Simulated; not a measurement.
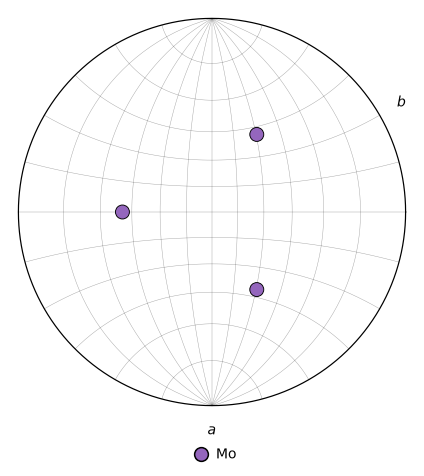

Directions from one sulfur atom at (1/3, 2/3, 0.914) to its bonded neighbours, in stereographic projection down c (filled: above the plane of the page or in it, open: below). Crystal: MoS₂, the input geometry of an electronic-structure calculation (not necessarily at equilibrium); the starting structure was generated, so it need not be a known form of this composition. Geometry calculated from the standardised cell; symmetry tolerance 0.002 Å.

Neighbours are counted up to 3.10 Å for Mo.

```cif
data_structure
_symmetry_space_group_name_H-M 'P 1'
_symmetry_Int_Tables_number 1
_cell_length_a 3.1931
_cell_length_b 3.1931
_cell_length_c 18.2317
_cell_angle_alpha 90.000
_cell_angle_beta 90.000
_cell_angle_gamma 120.000
_cell_volume 160.98
loop_
_atom_site_label
_atom_site_type_symbol
_atom_site_fract_x
_atom_site_fract_y
_atom_site_fract_z
_atom_site_occupancy
Mo1 Mo 0.00000 0.00000 0.00000 1
S1 S 0.33333 0.66667 0.91409 1
S2 S 0.00000 0.00000 0.75257 1
Mo2 Mo 0.66667 0.33333 0.33333 1
S3 S 0.00000 0.00000 0.24743 1
S4 S 0.66667 0.33333 0.08591 1
Mo3 Mo 0.33333 0.66667 0.66667 1
S5 S 0.66667 0.33333 0.58076 1
S6 S 0.33333 0.66667 0.41924 1
```

> How many neighbours are there, and at what angles?

3: 3 Mo at 2.42 Å. Angles between bonds: 83° (3×).

> What is the site's symmetry in the crystal?

Point group 3m (C3v), order 6: one threefold axis, three mirror planes. In No. 166, R-3m, hexagonal axes this is Wyckoff position 6c.

Timing: the PBEsol single point behind this (3 atoms in its input) took 1.8 s (wall time) on 4 threads (processor not recorded). Command: `dft run input.yaml --threads 4 --pin off --max-ram 3686MiB --backend cpu --events-out ev --progress --plain --runs-dir out`. The program was a development build.
